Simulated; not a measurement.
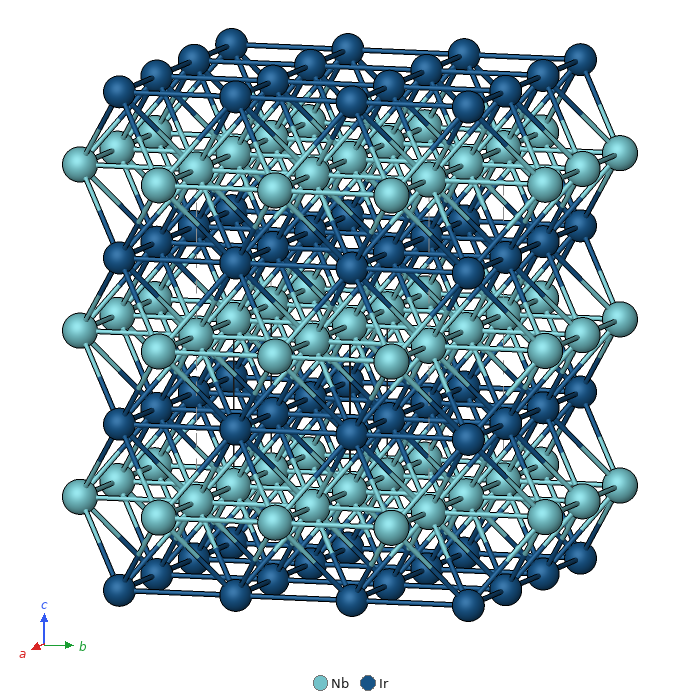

NbIr (space group P4/mmm, No. 123). Coordinates: the end point of a relaxation with DFT, PAW plane waves, pbe, spin-orbit; the starting structure was generated, so it need not be a known form of this composition.

Bonds are taken as Ir–Ir below 3.2 Å, Ir–Nb below 3.2 Å and Nb–Nb below 3.2 Å; no other contact counts. The graph is simplified in the usual way: terminal and isolated atoms are pruned, two-connected atoms become edges.

### What kind of net remains, and which atoms are its nodes?

A uninodal 12-connected, three-periodic net: Nb and Ir are 12-connected nodes.

### Which named net is it?

It is the fcu net, known from cubic close packing.

### Is the net interpenetrated?

It is a single net, without interpenetration.

### Give the point symbol of each node (shortest cycle at each angle).

Nb and Ir: 3²⁴·4³⁶·5⁶.

### How many nodes does the smallest cycle have?

Three.

Run time: the run behind this (2 atoms in its input) needed 2.3 min of wall time on 2 threads (processor not recorded). Command: `dft run input.yaml --threads 2 --pin off --max-ram 3584MiB --backend cpu --events-out ev --progress --plain --runs-dir out`. The program was a development build.
